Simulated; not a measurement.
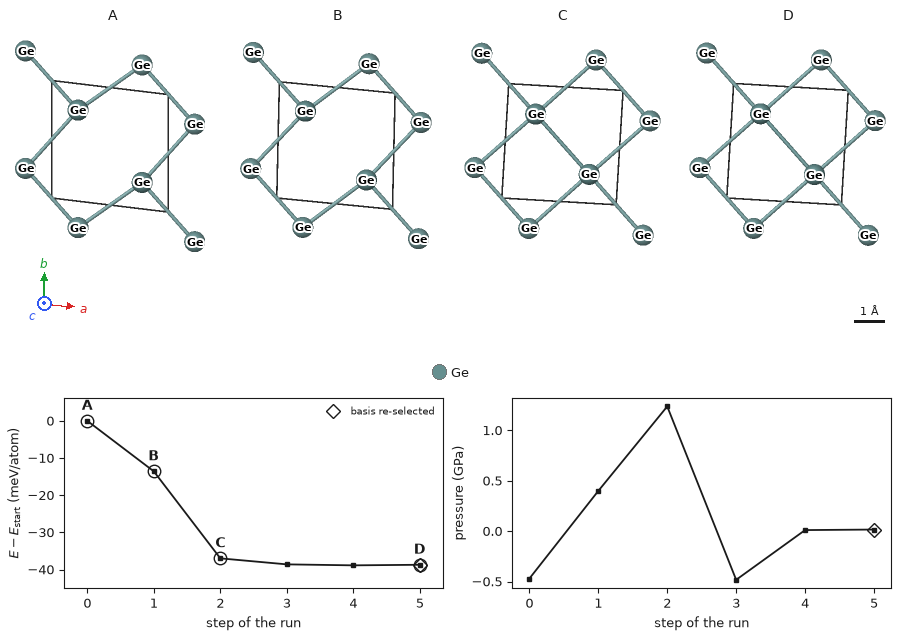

Frames of a relaxation of crystalline Ge (a generated structure, set up in Cmmm), marked on the history of the run. The picture is a ball-and-stick view of the cell of the calculation, seen along the c axis.

Theory: DFT PBE, scalar-relativistic, plane waves, PAW.

Input file:
```yaml
crystal:
  lattice:
    - [2.6047384454, -2.9380495062, 0.0]
    - [2.6047384454, 2.9380495062, 0.0]
    - [0.0, 0.0, 2.7210193954]
  atoms:
    - { symbol: Ge, position: [0.7750531206, 0.2249468794, 0.0] }
    - { symbol: Ge, position: [0.2249468794, 0.7750531206, 0.0] }
basis:
  ecutwfc: 420
kpoints:
  mp_grid: { grid: [14, 14, 20] }
hamiltonian:
  xc: pbe
scf:
  occupations: { method: gaussian, width: 0.1 }
output:
  forces: true
  stress: true
  eigenvalues: true
  write_density: true
  write_potential: true
  elf: true
  volumetric_format: npy
relax:
  adjacent_minimum: "off"
  f_tol: 0.01
  max_steps: 80
  cell: { stress_tol: 0.05 }
```

Run as
```bash
dft run input.yaml --threads 1 --pin off --max-ram 2560MiB --backend cpu --events-out ev --progress --plain --runs-dir out
```

Q: What happens along the run?

A: After 4 accepted moves (5 points after the start) the energy has fallen by 38.7 meV per atom. Largest force component: 0.012 eV/Å at the start, 0.00014 eV/Å at the end. The pressure goes from −0.47 to 0.02 GPa. At 1 point the geometry stayed and the basis and grid were re-selected for the new cell (energy shift of 0.2 meV per atom at most each time). The largest moves relative to the cell, 0.14 Å, are those of Ge1 and Ge2. Ge1 goes along [−1 1 0]. The drawn cell changes as follows: a = b 3.926 → 3.836 Å (−2.3 %), c 2.721 → 2.708 Å (−0.5 %), γ 96.9° → 90.0°; the volume changes by −4.3 %. Near-neighbour distances that change, for instance: Ge1–Ge2 3.232 → 2.712 Å, Ge1–Ge2 (another image) 2.621 → 2.712 Å, Ge1–Ge2 (another image) 2.644 → 2.712 Å, Ge1–Ge1 2.721 → 2.708 Å. Among the angles between lasting bonds that change: Ge2–Ge1–Ge2 167.1° → 180.0°, Ge2–Ge1–Ge2 96.4° → 90.0°. The space group (tolerance 0.01 Å) goes from Cmmm (No. 65) to Pm-3m (No. 221). Energy changes below include the shifts from bases selected anew. From step 0 to 1: Ge atoms move most (0.03 Å), volume −2.9 %, energy −13.6 meV per atom. From step 1 to 2: Ge atoms move most (0.11 Å), volume −3.2 %, energy −23.4 meV per atom. From step 2 to 5: volume +1.7 %, energy −1.7 meV per atom.

| step | E − E(0), meV/atom | largest force component, eV/Å | pressure, GPa | volume, Å³/atom | note |
| --- | --- | --- | --- | --- | --- |
| 0 | 0.00 | 0.0123 | -0.47 | 20.824 |  |
| 1 | -13.59 | 0.1842 | 0.40 | 20.230 |  |
| 2 | -36.99 | 0.0407 | 1.24 | 19.581 |  |
| 3 | -38.61 | 0.0008 | -0.48 | 20.067 |  |
| 4 | -38.87 | 0.0001 | 0.01 | 19.919 |  |
| 5 | -38.72 | 0.0001 | 0.02 | 19.919 | same geometry, new basis |

Time and hardware: the PBE cell relaxation behind this (2 atoms in its input) took 2.6 min of wall time on one thread of Arm Neoverse V2, with a peak memory of 0.67 GiB. The host was shared with other jobs. The program was a development build.
